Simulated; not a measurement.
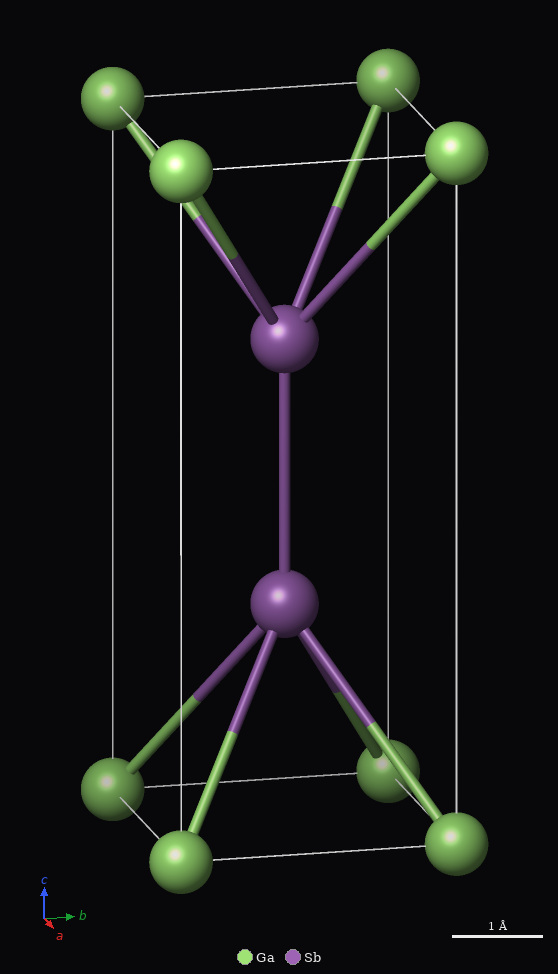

The figure gives a ball-and-stick picture of the atoms, viewed slightly off an axis. The conventional unit cell is drawn as a box. Cell: a = 3.17 Å, b = 3.17 Å, c = 7.99 Å, α = 90.00°, β = 90.00°, γ = 90.00°.

Origin of the cell: a structure type filled with these elements by a generator (whether the compound takes this form wasn't checked). Earlier steps of the study may have refined or changed the cell and positions. The program was used for an electronic-structure calculation on it.

Q: What is this?

A: It has the composition GaSb₂. It is primitive tetragonal, space group P4/mmm (No. 123). Atoms per cell: 3 (1 Ga, 2 Sb). Counting atoms within bonding range gives coordination numbers of Ga 8 and Sb 9.

Method used: DFT PBE, scalar-relativistic, plane waves, PAW. It ran with a 420 eV plane-wave basis, a 14×14×8 k-point grid, Gaussian smearing of 0.1 eV, no spin polarisation.

Q: Does it come out as a metal, or with a gap?

A: No gap: in this calculation bands cross the Fermi level.

Q: Estimate the Bader charges.

A: Ga +0.16 e; Sb -0.08 e.

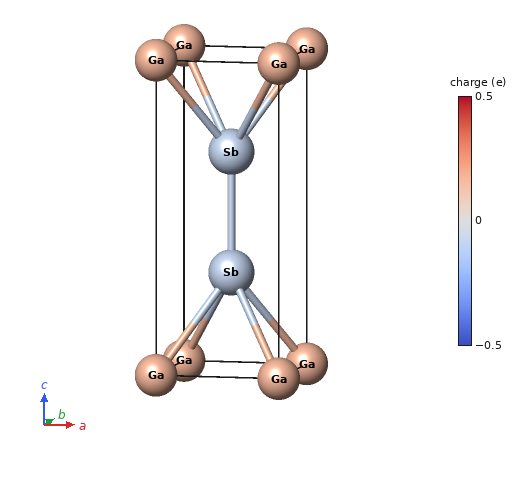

The atoms coloured by those charges. The run's cell of 3 atoms is drawn.

Q: Are forces and stress small enough to call this relaxed?

A: Yes. All forces vanish to within 0.01 eV/Å. The pressure is 0.0 GPa, close to zero.

The PBE single point behind this (3 atoms in its input) took 32 s (wall time) on one thread of AMD EPYC 9R45 (Zen 5), with a peak memory of 0.71 GiB. Command: `dft run input.yaml --threads 1 --pin off --max-ram 2560MiB --backend cpu --events-out ev --progress --plain --runs-dir out`. The host was shared, and the program was a development build.
